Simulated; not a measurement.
System: Li₃Bi, space group Fm-3m, 4 atoms in the primitive cell, relaxed with r2SCAN; cubic a = 6.701 Å. Starting point: PBE, norm-conserving set, no spin polarisation, no spin-orbit coupling, 4×4×4 k mesh, 1034 eV cutoff, fixed occupations. Many-body step: G0W0 with empty bands 283, screening cutoff 140 eV and frequency treatment contour deformation.

In PBE the smallest gap over these k points is 0.36 eV, with direct gaps of 0.96 eV at Γ, 2.24 eV at L and 2.54 eV at X.

Question: What does G0W0 give?

Answer: Over the k points that were corrected, the smallest gap goes from 0.36 eV in PBE (Γ to X) to 0.84 eV in G0W0 (Γ to X), a change of +0.48 eV. Counted from the valence top, the lowest empty level moves by +0.63 eV at Γ, +0.59 eV at L and +0.48 eV at X; over the 6 points that were corrected the shifts run from +0.48 to +0.63 eV: a spread of 0.15 eV on a mean of 0.56 eV, so one scissor shift describes this level only roughly. Down to 2.9 eV under the top, the filled levels keep their spacing within a few percent.

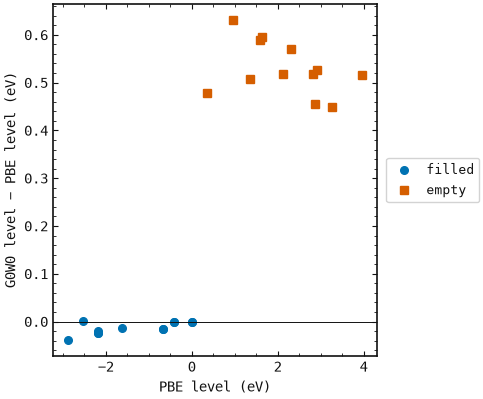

Change of each level from PBE to G0W0 against its PBE energy, both sets counted from their own valence top.

| k point | PBE direct gap (eV) | G0W0 direct gap (eV) |
| --- | --- | --- |
| Γ | 0.96 | 1.59 |
| L | 2.24 | 2.85 |
| X | 2.54 | 3.05 |

The GW screening of so narrow a gap isn't settled on this k mesh. Spin-orbit coupling is left out, which matters for Bi. The k mesh is thin for GW. The cell was built by a generator and needn't be a form met in nature. Bands, cutoffs and mesh are finite, so these values aren't at the basis limit.

Cost: the run behind this (4 atoms in its input) took 3.1 min of wall time on 2 threads (processor not recorded). Launch command: `dft run input.yaml --threads 2 --pin off --max-ram 3686MiB --backend cpu --events-out ev --progress --plain --runs-dir out`. The program was a development build.
